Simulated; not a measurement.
System: K₂OsCl₆, space group Fm-3m (No. 225), 9 atoms in the cell, a structure borrowed from another compound.

```yaml
crystal:
  lattice:
    - [0.00000, 4.92477, 4.92477]
    - [4.92477, 0.00000, 4.92477]
    - [4.92477, 4.92477, 0.00000]
  atoms:
    - { symbol: K, position: [0.25000, 0.25000, 0.25000] }
    - { symbol: K, position: [0.75000, 0.75000, 0.75000] }
    - { symbol: Os, position: [0.00000, 0.00000, 0.00000] }
    - { symbol: Cl, position: [0.75600, 0.24400, 0.24400] }
    - { symbol: Cl, position: [0.24400, 0.75600, 0.24400] }
    - { symbol: Cl, position: [0.24400, 0.75600, 0.75600] }
    - { symbol: Cl, position: [0.75600, 0.24400, 0.75600] }
    - { symbol: Cl, position: [0.24400, 0.24400, 0.75600] }
    - { symbol: Cl, position: [0.75600, 0.75600, 0.24400] }
```

Method: DFT with r2SCAN, PAW plane waves, no spin polarisation, 6×6×6 k mesh, 500 eV cutoff, Fermi-Dirac smearing of 0.1 eV.

What Bader charges does it give?

The Bader charges are Os +1.42 e, K +0.89 e and Cl −0.53 e. Summed over the cell, K gives up most (1.8 e) and Cl takes most (3.2 e).

The structure was built from a prototype or by substitution, so it need not be a known phase. The atoms aren't at rest in this cell (largest force 1.0 eV/Å), so the relaxed material can differ. Spin-orbit coupling is left out, which matters for Os.

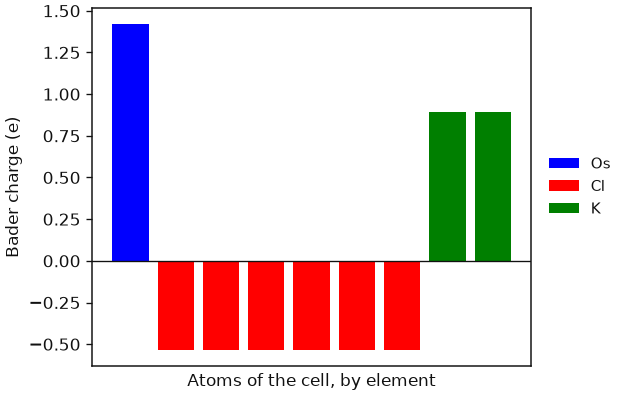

Bader charges of the atoms (positive: electrons lost).

Timing: the run behind this (9 atoms in its input) took 97 s on one thread (processor not recorded). Launch command: `dft run input.yaml --threads 1 --pin off --max-ram 2560MiB --backend cpu --events-out ev --progress --plain --runs-dir out`. The program was a development build.
